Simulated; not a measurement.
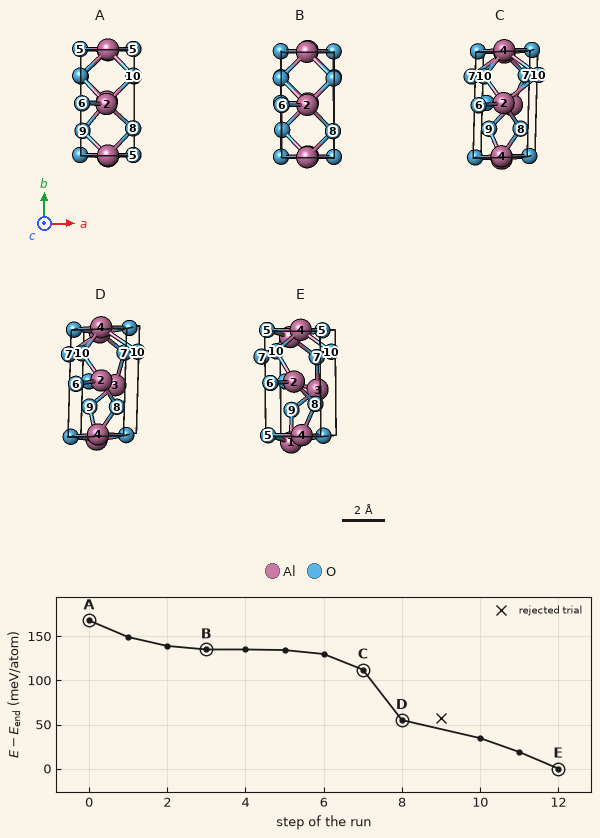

Frames of a relaxation of solid Al$_{2}$O$_{3}$ (a generated structure, set up in P1) (coarse preliminary run), marked on the history of the run. The picture is a ball-and-stick view of the cell of the calculation, seen along the c axis.

The calculation used an electronic-structure code, DFT PBE, scalar-relativistic, plane waves, PAW.

Input file:
```yaml
crystal:
  lattice:
    - [-0.0009172453, -0.0200168867, 2.5506073165]
    - [5.0845753073, 0.0588234763, -0.0018344728]
    - [0.1018852497, 8.9658165275, -0.0693398545]
  atoms:
    - { symbol: Al, position: [0.5082495447, 0.9958129114, 0.3284983312] }
    - { symbol: Al, position: [0.4812125383, 0.4889561456, 0.8323935961] }
    - { symbol: Al, position: [0.4897119904, 0.5111384704, 0.1629329927] }
    - { symbol: Al, position: [0.5106889622, 0.0030162575, 0.666643602] }
    - { symbol: O, position: [-0.0126015572, 1.0077892873, 0.5048279331] }
    - { symbol: O, position: [0.0230976893, 0.4943079443, 0.0024034903] }
    - { symbol: O, position: [-0.0023356674, 0.7491357035, 0.2479373932] }
    - { symbol: O, position: [-0.0169024222, 0.2588997393, 0.7560834412] }
    - { symbol: O, position: [0.0317539572, 0.2352914081, 0.2484015389] }
    - { symbol: O, position: [-0.0128750353, 0.7556521325, 0.7498776812] }
basis:
  ecutwfc: 420
kpoints:
  mp_grid: { grid: [6, 4, 2] }
hamiltonian:
  xc: pbe
scf:
  occupations: { method: gaussian, width: 0.1 }
  lower_state_search: "off"
output:
  forces: true
  stress: true
  eigenvalues: true
relax:
  adjacent_minimum: "off"
  f_tol: 0.025
  max_steps: 60
  cell: { stress_tol: 0.25 }
```

Run as
```bash
dft run input.yaml --threads 1 --pin off --max-ram 2048MiB --backend cpu --events-out ev --progress --plain --runs-dir out
```

What happens along the run?

Answer. The run was cut off at its time limit before the relaxation converged, so the last structure is only a point on the way. The largest moves relative to the cell, 0.72 Å, are those of Al3 and O7. Al3 goes along [3 −1 0]. Largest moves by element: Al 0.72 Å, O 0.72 Å. Cell: a 2.551 → 2.659 Å (+4.2 %), b 5.085 → 5.053 Å (−0.6 %), c 8.967 → 8.879 Å (−1.0 %), α 88.7° → 89.6°, β 90.9° → 100.0°, γ 90.0° → 91.1°. Volume +1.0 %. Near-neighbour distances that change, for instance: Al3–O7 1.922 → 3.308 Å, Al1–O9 1.941 → 3.252 Å, Al4–O8 2.057 → 2.681 Å, Al2–O10 2.008 → 2.452 Å. Bond angles that change, for instance: Al1–O7–Al3 178.3° → 128.0°, Al1–O9–Al3 178.5° → 129.1°, Al1–O7–Al3 97.6° → 134.9°. The space group stays P1 (No. 1). Over 11 accepted moves (12 points after the start) the energy falls by 168 meV per atom. The largest force component goes from 1.1 to 1.1 eV/Å. The pressure goes from −4.45 to 1.44 GPa. The line search rejected the trial step at point 9 of the run, counted from 0. From step 0 to 3: Al and O atoms move most (0.08 Å), volume −3.5 %, energy −32.9 meV per atom. From step 3 to 7: O7 moves most (0.46 Å), volume +3.8 %, energy −22.8 meV per atom. From step 7 to 8: Al1 moves most (0.22 Å), volume +4.2 %, energy −57.2 meV per atom. From step 8 to 12: Al atoms move most (0.27 Å), volume −3.3 %, energy −55.0 meV per atom.

The PBE cell relaxation behind this (10 atoms in its input) was stopped at its time limit after 2.2 min of wall time on one thread of Arm Neoverse V2, with a peak memory of 0.35 GiB. The host was shared with other jobs. The program was a development build.
